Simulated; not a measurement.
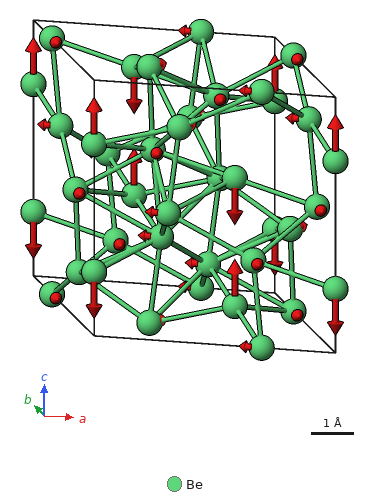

The lowest optical mode of crystalline Be (a generated structure), space group R-3c (No. 167), at the zone centre. The red arrows give the relative displacements of the atoms. The picture is a ball-and-stick view of the conventional cell (3 times the calculation's cell), seen slightly off an axis. Lengths and directions refer to the drawn axes.

Theory: DFT PBE, scalar-relativistic, plane waves, PAW.

Input file:
```yaml
crystal:
  lattice:
    - [3.0011249233, 1.7327002657, 2.1022552399]
    - [-3.0011249233, 1.7327002657, 2.1022552399]
    - [0.0, -3.4654005814, 2.1022551987]
  atoms:
    - { symbol: Be, position: [0.8060343686, 0.1939656314, 0.5] }
    - { symbol: Be, position: [0.6939862163, 0.3060137837, 0.0] }
    - { symbol: Be, position: [0.2500263062, 0.2500263062, 0.2500263062] }
    - { symbol: Be, position: [0.1939656314, 0.5, 0.8060343686] }
    - { symbol: Be, position: [0.5, 0.8060343686, 0.1939656314] }
    - { symbol: Be, position: [0.7499736938, 0.7499736938, 0.7499736938] }
    - { symbol: Be, position: [0.0, 0.6939862163, 0.3060137837] }
    - { symbol: Be, position: [0.3060137837, 0.0, 0.6939862163] }
basis:
  ecutwfc: 420
kpoints:
  mp_grid: { grid: [12, 12, 12] }
hamiltonian:
  xc: pbe
scf:
  occupations: { method: fermi_dirac, width: 0.15 }
output:
  eigenvalues: true
phonons:
  method: dfpt
  eigenvectors: true
  qmesh: [2, 2, 2]
  temperatures: { t_max: 1000, t_step: 100 }
  qpath:
    path:
      - [[0.0, 0.0, 0.0], [0.5, 0.0, 0.0], [0.5, -0.5, 0.5], [0.41200914, -0.58799086, 0.41200914]]
      - [[0.41200914, 0.41200914, 0.41200914], [0.0, 0.0, 0.0], [0.5, -0.5, 0.0]]
    npoints: 8
```

Launched with:
```bash
dft run input.yaml --threads 4 --pin off --max-ram 8192MiB --backend cpu --events-out ev --progress --plain --runs-dir out
```

The frequencies depend somewhat on the k-mesh and the smearing.

Question: Is this crystal at a minimum with respect to the drawn distortion?

Answer: Yes: this softest mode has a real frequency, and so have all others here. That speaks for this wave vector alone: the rest of the zone isn't judged here. This is the A₁u mode at 56 cm⁻¹, the lowest optical level, silent by symmetry (neither infrared- nor Raman-active). Atoms of one kind move against one another, with no net shift of any sublattice.

Time and hardware: the PBE phonon run behind this needed 8.8 min (wall time) on 4 threads of Arm Neoverse V2, with a peak memory of 2.2 GiB. The host was shared, so the time is rough. The program was a development build.
